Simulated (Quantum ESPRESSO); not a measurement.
# GaAs: single-point calculation (part 2 of 2)

Continued. System: GaAs (2 atoms in the cell). Method: Kohn-Sham DFT of a periodic cell, r2SCAN, SG15 PBE 1.2, no spin polarisation (Quantum ESPRESSO 7.5); cutoff 1197.3 eV, 4×6×6 k-mesh, fermi-dirac of 0.136 eV. The structure was built on a prototype by a generator; it need not be a known phase.

Geometry of the input (Å; fractional positions):
```
5.4563  0.0000  0.0000
0.0000  2.4543  2.0772
0.0000  -2.4543  2.0772
Ga 0.0000  0.1380  0.1380
As 0.0000  0.6943  0.6943
```

**The program's output, continued**
```
   -12.0303 -10.9420 -10.8818 -10.6127 -10.6021  -6.0669  -2.8747  -0.2219
     3.6460   4.1961   8.0582  11.9251  12.0566  13.6478  14.9527

          k = 0.0000 0.7411-0.0000 (  5262 PWs)   bands (ev):

   -12.0846 -10.9267 -10.9023 -10.6316 -10.5968  -7.1882  -0.8652   0.3081
     3.0727   3.3958   9.7158  10.1447  13.0413  14.4839  16.4242

          k = 0.0000 0.5558 0.2189 (  5243 PWs)   bands (ev):

   -12.0085 -11.0046 -10.9258 -10.6599 -10.5788  -8.1635  -1.9464   2.3012
     3.4987   6.4761   9.0427   9.1746  12.5485  14.9763  15.6739

          k = 0.0000-0.5558-0.6567 (  5232 PWs)   bands (ev):

   -11.7256 -11.0775 -10.9574 -10.6169 -10.5732  -7.8495  -4.4808   3.5615
     6.0348   6.2190   8.2557  10.7590  11.0785  12.9890  15.1496

          k = 0.0000-0.7411-0.4378 (  5243 PWs)   bands (ev):

   -11.8384 -11.0126 -10.9516 -10.6227 -10.5836  -7.3298  -4.0846   3.0687
     3.7333   6.5819   7.4807  11.0332  11.9831  13.6181  14.9163

          k = 0.0000-0.9263-0.2189 (  5255 PWs)   bands (ev):

   -12.0303 -10.9420 -10.8818 -10.6127 -10.6021  -6.0669  -2.8747  -0.2219
     3.6460   4.1961   8.0582  11.9251  12.0566  13.6478  14.9527

          k = 0.0000 0.0000-1.3134 (  5242 PWs)   bands (ev):

   -12.1126 -10.9383 -10.8240 -10.6100 -10.5951  -5.0253  -2.1656  -1.3099
     1.3268   4.5154   9.4478  10.8709  12.7738  13.4707  13.7719

          k = 0.2500 0.0000 0.0000 (  5211 PWs)   bands (ev):

   -12.3020 -11.1066 -10.8912 -10.7909 -10.5406  -9.3097   0.3210   2.2536
     5.1211   7.1615   8.5021  10.6066  13.1952  15.1418  15.4118

          k = 0.2500-0.1853 0.2189 (  5226 PWs)   bands (ev):

   -12.1263 -11.0892 -10.9071 -10.7813 -10.5501  -9.1544   0.3947   0.7786
     4.5394   8.4238   9.1174  11.1959  12.1221  14.3803  15.2778

          k = 0.2500-0.3705 0.4378 (  5235 PWs)   bands (ev):

   -11.8308 -11.0763 -10.9404 -10.6912 -10.5663  -8.5487  -2.7765   2.0717
     5.3395   7.7688   9.2968  10.0206  11.4885  15.0397  16.1124

          k = 0.2500 0.5558-0.6567 (  5238 PWs)   bands (ev):

   -11.7255 -11.0775 -10.9576 -10.6167 -10.5732  -7.8445  -4.4708   3.4065
     5.7279   6.2240   8.2715  11.5955  12.0845  13.1654  15.1418

          k = 0.2500 0.3705-0.4378 (  5235 PWs)   bands (ev):

   -11.8308 -11.0763 -10.9404 -10.6912 -10.5663  -8.5487  -2.7765   2.0717
     5.3395   7.7688   9.2968  10.0206  11.4885  15.0397  16.1124

          k = 0.2500 0.1853-0.2189 (  5226 PWs)   bands (ev):

   -12.1263 -11.0892 -10.9071 -10.7813 -10.5501  -9.1544   0.3947   0.7786
     4.5394   8.4238   9.1174  11.1959  12.1221  14.3803  15.2778

          k = 0.2500 0.1853 0.2189 (  5226 PWs)   bands (ev):

   -12.1263 -11.0892 -10.9071 -10.7813 -10.5501  -9.1544   0.3947   0.7786
     4.5394   8.4238   9.1174  11.1959  12.1221  14.3803  15.2778

          k = 0.2500 0.0000 0.4378 (  5220 PWs)   bands (ev):

   -11.8649 -11.0730 -10.9313 -10.8231 -10.5576  -8.9727  -0.4889   1.4076
     2.1616   9.0645   9.9611  11.8507  14.0376  14.2218  15.7029

          k = 0.2500-0.1853 0.6567 (  5237 PWs)   bands (ev):

   -11.7358 -11.0384 -10.9533 -10.7230 -10.5744  -8.1411  -2.7957   1.8606
     2.7899   7.3123  10.2846  11.3029  13.3499  14.6711  14.9139

          k = 0.2500 0.7411-0.4378 (  5235 PWs)   bands (ev):

   -11.8382 -11.0126 -10.9518 -10.6225 -10.5837  -7.3247  -4.0749   3.0756
     3.5827   6.2766   7.5103  11.9310  12.9381  13.7574  14.6328

          k = 0.2500 0.5558-0.2189 (  5236 PWs)   bands (ev):

   -12.0082 -11.0046 -10.9259 -10.6598 -10.5789  -8.1569  -1.9387   2.1181
     3.5056   6.4992   8.7156  10.2480  12.5708  15.0843  16.0299

          k = 0.2500 0.3705 0.0000 (  5237 PWs)   bands (ev):

   -12.1613 -11.0445 -10.9032 -10.7337 -10.5623  -8.8865   0.9501   1.0296
     2.5791   8.6543   9.3333  11.4912  11.5463  13.6445  14.6283

          k = 0.2500 0.3705 0.4378 (  5235 PWs)   bands (ev):

   -11.8308 -11.0763 -10.9404 -10.6912 -10.5663  -8.5487  -2.7765   2.0717
     5.3395   7.7688   9.2968  10.0206  11.4885  15.0397  16.1124

          k = 0.2500 0.1853 0.6567 (  5237 PWs)   bands (ev):

   -11.7358 -11.0384 -10.9533 -10.7230 -10.5744  -8.1411  -2.7957   1.8606
     2.7899   7.3123  10.2846  11.3029  13.3499  14.6711  14.9139

          k = 0.2500 0.0000 0.8756 (  5237 PWs)   bands (ev):

   -11.8702 -10.9541 -10.9364 -10.6690 -10.5923  -6.8971  -2.4212  -0.9702
     3.9866   6.9370   7.0894  11.2496  12.3498  15.3493  16.1468

          k = 0.2500 0.9263-0.2189 (  5242 PWs)   bands (ev):

   -12.0301 -10.9421 -10.8818 -10.6125 -10.6022  -6.0615  -2.8665  -0.2149
     3.6604   4.0658   7.7673  11.3924  13.2141  14.2392  15.1056

          k = 0.2500 0.7411-0.0000 (  5249 PWs)   bands (ev):

   -12.0843 -10.9268 -10.9023 -10.6315 -10.5969  -7.1817  -0.8603   0.3169
     2.9052   3.4117   9.4011  11.1625  12.7092  14.0633  16.9889

          k = 0.2500 0.5558 0.2189 (  5236 PWs)   bands (ev):

   -12.0082 -11.0046 -10.9259 -10.6598 -10.5789  -8.1569  -1.9387   2.1181
     3.5056   6.4992   8.7156  10.2480  12.5708  15.0843  16.0299

          k = 0.2500-0.5558-0.6567 (  5238 PWs)   bands (ev):

   -11.7255 -11.0775 -10.9576 -10.6167 -10.5732  -7.8445  -4.4708   3.4065
     5.7279   6.2240   8.2715  11.5955  12.0845  13.1654  15.1418

          k = 0.2500-0.7411-0.4378 (  5235 PWs)   bands (ev):

   -11.8382 -11.0126 -10.9518 -10.6225 -10.5837  -7.3247  -4.0749   3.0756
     3.5827   6.2766   7.5103  11.9310  12.9381  13.7574  14.6328

          k = 0.2500-0.9263-0.2189 (  5242 PWs)   bands (ev):

   -12.0301 -10.9421 -10.8818 -10.6125 -10.6022  -6.0615  -2.8665  -0.2149
     3.6604   4.0658   7.7673  11.3924  13.2141  14.2392  15.1056

          k = 0.2500 0.0000-1.3134 (  5246 PWs)   bands (ev):

   -12.1124 -10.9384 -10.8240 -10.6102 -10.5949  -5.0198  -2.1587  -1.3046
     1.3432   4.4057   9.2111  10.3054  12.2745  14.4326  15.2145

          k = 0.2500-0.1853-1.0945 (  5242 PWs)   bands (ev):

   -12.0301 -10.9421 -10.8818 -10.6125 -10.6022  -6.0615  -2.8665  -0.2149
     3.6604   4.0658   7.7673  11.3924  13.2141  14.2392  15.1056

          k = 0.2500-0.3705-0.8756 (  5235 PWs)   bands (ev):

   -11.8382 -11.0126 -10.9518 -10.6225 -10.5837  -7.3247  -4.0749   3.0756
     3.5827   6.2766   7.5103  11.9310  12.9381  13.7574  14.6328

          k = 0.2500-0.3705-0.4378 (  5235 PWs)   bands (ev):

   -11.8308 -11.0763 -10.9404 -10.6912 -10.5663  -8.5487  -2.7765   2.0717
     5.3395   7.7688   9.2968  10.0206  11.4885  15.0397  16.1124

          k = 0.2500-0.5558-0.2189 (  5236 PWs)   bands (ev):

   -12.0082 -11.0046 -10.9259 -10.6598 -10.5789  -8.1569  -1.9387   2.1181
     3.5056   6.4992   8.7156  10.2480  12.5708  15.0843  16.0300

          k = 0.2500-0.7411-0.0000 (  5249 PWs)   bands (ev):

   -12.0843 -10.9268 -10.9023 -10.6315 -10.5969  -7.1817  -0.8603   0.3169
     2.9052   3.4117   9.4011  11.1625  12.7092  14.0633  16.9891

          k = 0.2500 0.1853-1.0945 (  5242 PWs)   bands (ev):

   -12.0301 -10.9421 -10.8818 -10.6125 -10.6022  -6.0615  -2.8665  -0.2149
     3.6604   4.0658   7.7673  11.3924  13.2141  14.2392  15.1056

          k = 0.2500 0.0000-0.8756 (  5237 PWs)   bands (ev):

   -11.8702 -10.9541 -10.9364 -10.6690 -10.5923  -6.8971  -2.4212  -0.9702
     3.9866   6.9370   7.0894  11.2496  12.3498  15.3493  16.1468

          k = 0.2500-0.1853-0.6567 (  5237 PWs)   bands (ev):

   -11.7358 -11.0384 -10.9533 -10.7230 -10.5744  -8.1411  -2.7957   1.8606
     2.7899   7.3123  10.2846  11.3029  13.3499  14.6711  14.9139

          k = 0.2500-0.1853-0.2189 (  5226 PWs)   bands (ev):

   -12.1263 -11.0892 -10.9071 -10.7813 -10.5501  -9.1544   0.3947   0.7786
     4.5394   8.4238   9.1174  11.1959  12.1221  14.3803  15.2778

          k = 0.2500-0.3705 0.0000 (  5237 PWs)   bands (ev):

   -12.1613 -11.0445 -10.9032 -10.7337 -10.5623  -8.8865   0.9501   1.0296
     2.5791   8.6543   9.3333  11.4912  11.5463  13.6445  14.6283

          k = 0.2500-0.5558 0.2189 (  5236 PWs)   bands (ev):

   -12.0082 -11.0046 -10.9259 -10.6598 -10.5789  -8.1569  -1.9387   2.1181
     3.5056   6.4992   8.7156  10.2480  12.5708  15.0843  16.0300

          k = 0.2500 0.3705-0.8756 (  5235 PWs)   bands (ev):

   -11.8382 -11.0126 -10.9518 -10.6225 -10.5837  -7.3247  -4.0749   3.0756
     3.5827   6.2766   7.5103  11.9310  12.9381  13.7574  14.6328

          k = 0.2500 0.1853-0.6567 (  5237 PWs)   bands (ev):

   -11.7358 -11.0384 -10.9533 -10.7230 -10.5744  -8.1411  -2.7957   1.8606
     2.7899   7.3123  10.2846  11.3029  13.3499  14.6711  14.9139

          k = 0.2500-0.0000-0.4378 (  5220 PWs)   bands (ev):

   -11.8649 -11.0730 -10.9313 -10.8231 -10.5576  -8.9727  -0.4889   1.4076
     2.1616   9.0645   9.9611  11.8507  14.0376  14.2218  15.7027

          k =-0.5000 0.0000 0.0000 (  5218 PWs)   bands (ev):

   -12.3010 -11.1066 -10.8913 -10.7908 -10.5407  -9.3027   0.1469   2.2573
     5.1259   7.2830  10.3379  10.6225  11.6139  13.6686  15.4280

          k =-0.5000-0.1853 0.2189 (  5214 PWs)   bands (ev):

   -12.1256 -11.0891 -10.9072 -10.7812 -10.5502  -9.1474   0.4027   0.6034
     4.5450   8.7879  10.2692  11.7388  11.7973  12.4092  14.4213

          k =-0.5000-0.3705 0.4378 (  5228 PWs)   bands (ev):

   -11.8305 -11.0763 -10.9405 -10.6911 -10.5664  -8.5423  -2.7677   1.9014
     5.3452   7.5509   9.3286  11.3585  12.3319  13.1752  16.4694

          k =-0.5000 0.5558-0.6567 (  5256 PWs)   bands (ev):

   -11.7255 -11.0774 -10.9578 -10.6166 -10.5733  -7.8395  -4.4607   3.2642
     5.4725   6.2286   8.2848  12.4262  13.8704  14.3366  14.8439

          k =-0.5000 0.1853 0.2189 (  5214 PWs)   bands (ev):

   -12.1256 -11.0891 -10.9072 -10.7812 -10.5502  -9.1474   0.4027   0.6034
     4.5450   8.7879  10.2692  11.7387  11.7973  12.4092  14.4213

          k =-0.5000 0.0000 0.4378 (  5236 PWs)   bands (ev):

   -11.8645 -11.0730 -10.9315 -10.8230 -10.5576  -8.9660  -0.4801   1.2321
     2.1687   9.3723  11.5663  11.9037  12.7018  13.7311  14.1770

          k =-0.5000-0.1853 0.6567 (  5230 PWs)   bands (ev):

   -11.7357 -11.0383 -10.9535 -10.7228 -10.5745  -8.1351  -2.7865   1.8682
     2.6230   7.1025  10.7145  12.7609  13.4435  13.7997  14.9099

          k =-0.5000 0.7411-0.4378 (  5236 PWs)   bands (ev):

   -11.8381 -11.0126 -10.9519 -10.6224 -10.5837  -7.3196  -4.0652   3.0826
     3.4438   6.0254   7.5302  13.2551  13.4489  14.9578  15.4286

          k =-0.5000 0.5558-0.2189 (  5230 PWs)   bands (ev):

   -12.0078 -11.0045 -10.9260 -10.6597 -10.5790  -8.1503  -1.9309   1.9524
     3.5124   6.5201   8.5064  12.3188  12.4896  13.4239  15.3599

          k =-0.5000 0.3705 0.0000 (  5216 PWs)   bands (ev):

   -12.1606 -11.0445 -10.9032 -10.7337 -10.5623  -8.8795   0.8569   0.9555
     2.5904   8.9502  10.4954  11.4561  12.1377  12.4153  13.6760

          k =-0.5000 0.3705 0.4378 (  5228 PWs)   bands (ev):

   -11.8305 -11.0763 -10.9405 -10.6911 -10.5664  -8.5423  -2.7677   1.9014
     5.3452   7.5509   9.3286  11.3585  12.3319  13.1752  16.4695

          k =-0.5000 0.1853 0.6567 (  5230 PWs)   bands (ev):

   -11.7357 -11.0383 -10.9535 -10.7228 -10.5745  -8.1351  -2.7865   1.8682
     2.6230   7.1025  10.7145  12.7609  13.4435  13.7997  14.9099

          k =-0.5000 0.0000 0.8756 (  5228 PWs)   bands (ev):

   -11.8701 -10.9542 -10.9364 -10.6689 -10.5924  -6.8918  -2.4113  -0.9630
     3.8484   6.8497   6.9829  10.8717  14.5917  15.3567  17.1967

          k =-0.5000 0.9263-0.2189 (  5240 PWs)   bands (ev):

   -12.0299 -10.9422 -10.8818 -10.6123 -10.6023  -6.0561  -2.8581  -0.2078
     3.6759   3.9430   7.5223  11.0935  14.0560  15.7817  15.9307

          k =-0.5000 0.7411-0.0000 (  5228 PWs)   bands (ev):

   -12.0840 -10.9269 -10.9023 -10.6313 -10.5970  -7.1751  -0.8554   0.3258
     2.7530   3.4261   9.2090  12.0162  13.1886  14.2871  14.6556

          k =-0.5000 0.5558 0.2189 (  5230 PWs)   bands (ev):

   -12.0078 -11.0045 -10.9260 -10.6597 -10.5790  -8.1503  -1.9309   1.9524
     3.5124   6.5201   8.5064  12.3188  12.4896  13.4239  15.3599

          k =-0.5000-0.5558-0.6567 (  5256 PWs)   bands (ev):

   -11.7255 -11.0774 -10.9578 -10.6166 -10.5733  -7.8395  -4.4607   3.2642
     5.4725   6.2286   8.2848  12.4262  13.8704  14.3366  14.8439

          k =-0.5000-0.7411-0.4378 (  5236 PWs)   bands (ev):

   -11.8381 -11.0126 -10.9519 -10.6224 -10.5837  -7.3196  -4.0652   3.0826
     3.4438   6.0254   7.5302  13.2551  13.4489  14.9578  15.4286

          k =-0.5000-0.9263-0.2189 (  5240 PWs)   bands (ev):

   -12.0299 -10.9422 -10.8818 -10.6123 -10.6023  -6.0561  -2.8581  -0.2078
     3.6759   3.9430   7.5223  11.0935  14.0560  15.7817  15.9307

          k =-0.5000 0.0000-1.3134 (  5248 PWs)   bands (ev):

   -12.1122 -10.9385 -10.8240 -10.6103 -10.5947  -5.0143  -2.1518  -1.2993
     1.3598   4.3014   9.0034   9.9241  11.9274  16.6392  17.2517

     the Fermi energy is     4.8957 ev

!    total energy              =    -142.49828911 Ry
     estimated scf accuracy    <          7.4E-10 Ry
     smearing contrib. (-TS)   =      -0.00131327 Ry
     internal energy E=F+TS    =    -142.49697584 Ry

     The total energy is F=E-TS. E is the sum of the following terms:
     one-electron contribution =    -137.87633448 Ry
     hartree contribution      =      78.51953491 Ry
     xc contribution           =     -20.28489846 Ry
     ewald contribution        =     -62.85527781 Ry

     convergence has been achieved in  11 iterations

     Forces acting on atoms (cartesian axes, Ry/au):

     atom    1 type  1   force =    -0.00000160    0.00000005    0.46685115
     atom    2 type  2   force =     0.00000160   -0.00000005   -0.46685115

     Total force =     0.660227     Total SCF correction =     0.000007

     Computing stress (Cartesian axis) and pressure

          total   stress  (Ry/bohr**3)                   (kbar)     P=      356.28
  -0.00001678  -0.00000000   0.00000000           -2.47       -0.00        0.00
  -0.00000000   0.00108353   0.00000000           -0.00      159.39        0.00
   0.00000000   0.00000000   0.00619903            0.00        0.00      911.91

=------------------------------------------------------------------------------=
   JOB DONE.
=------------------------------------------------------------------------------=
```

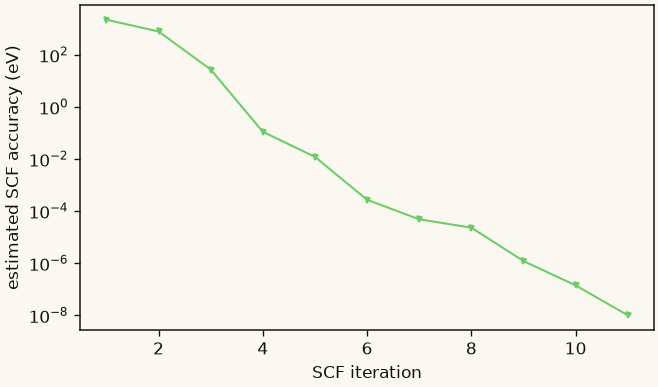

Figure 1. Convergence of the self-consistent field: estimated SCF accuracy against the iteration. The field takes 11 iterations in all.

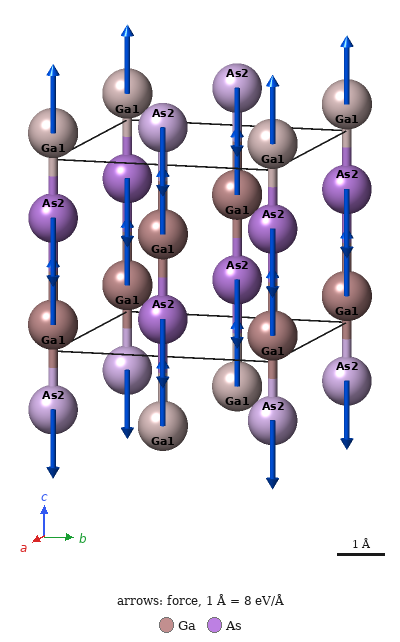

Figure 2. Forces on the atoms as blue arrows (ball-and-stick view of the cell 2 times as large as that of the calculation, set on its symmetry axes, seen slightly off an axis; neighbours outside the cell are drawn fainter; atoms are numbered from 1 in the order of the input). The largest act on Ga1 (12.00 eV/Å); As2 (12.00 eV/Å). The geometry is not a stationary point of this energy.

Cost: the r2SCAN single point behind this (2 atoms in its input) took 4.1 min on one thread of Arm Neoverse V2. Command: `OMP_NUM_THREADS=1 pw.x -in pw.in > pw.out`. The host was shared with other jobs.
